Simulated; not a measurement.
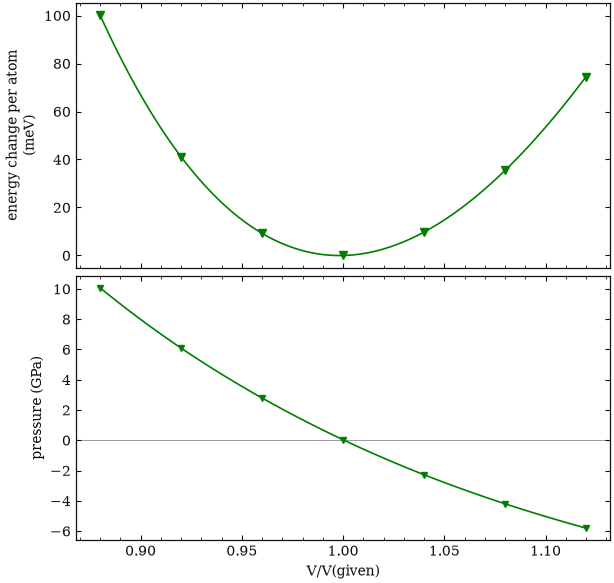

The figure shows the energy change per atom and pressure against V/V(given) for Ta, space group Fd-3m (No. 227).

Starting cell:
```cif
data_structure
_symmetry_space_group_name_H-M 'P 1'
_symmetry_Int_Tables_number 1
_cell_length_a 4.3879
_cell_length_b 4.3879
_cell_length_c 4.3879
_cell_angle_alpha 60.000
_cell_angle_beta 60.000
_cell_angle_gamma 60.000
_cell_volume 59.74
loop_
_atom_site_label
_atom_site_type_symbol
_atom_site_fract_x
_atom_site_fract_y
_atom_site_fract_z
_atom_site_occupancy
Ta1 Ta 0.12500 0.12500 0.12500 1
Ta2 Ta 0.87500 0.87500 0.87500 1
```

How it was computed, with an electronic-structure code: plane-wave DFT, scalar-relativistic PAW made under PBE with cores redone for the functional, no dispersion; the given relaxed cell is scaled uniformly, energy at zero smearing counts from the unscaled cell, pressure at the given Fermi-Dirac smearing is positive in compression. Level: BLYP, no spin polarisation.

| setting | value |
| --- | --- |
| wave cutoff | 420 eV |
| smearing width | 0.1 eV |
| k mesh | 10×10×10 |

V(given) is 29.87 Å³/atom.

How stiff is the solid, and where is its volume at rest?

Answer. A third-order Birch–Murnaghan fit gives V0 = 29.82 Å³/atom, B0 = 63.9 GPa and B′ = 3.4.

What does the pressure do across the range?

Answer. It falls from 10.07 GPa at V/V(given) 0.88 to −5.81 GPa at 1.12, and changes sign near 1.00.

The computed values:

```json
{"V/V(given)": "0.88", "energy change per atom (meV)": "100", "pressure (GPa)": "10.07"}
{"V/V(given)": "0.92", "energy change per atom (meV)": "41", "pressure (GPa)": "6.09"}
{"V/V(given)": "0.96", "energy change per atom (meV)": "9", "pressure (GPa)": "2.79"}
{"V/V(given)": "1.00", "energy change per atom (meV)": "0", "pressure (GPa)": "0.03"}
{"V/V(given)": "1.04", "energy change per atom (meV)": "10", "pressure (GPa)": "-2.28"}
{"V/V(given)": "1.08", "energy change per atom (meV)": "35", "pressure (GPa)": "-4.20"}
{"V/V(given)": "1.12", "energy change per atom (meV)": "75", "pressure (GPa)": "-5.81"}
```

Run times: 7 timed runs behind this (BLYP equation of state; inputs of 2 atoms) took 0.94 to 1.6 s of wall time each (median 1.2 s), on 2 threads of Intel Xeon Platinum 8375C (Ice Lake). The hosts were shared with other jobs. The program was a development build.
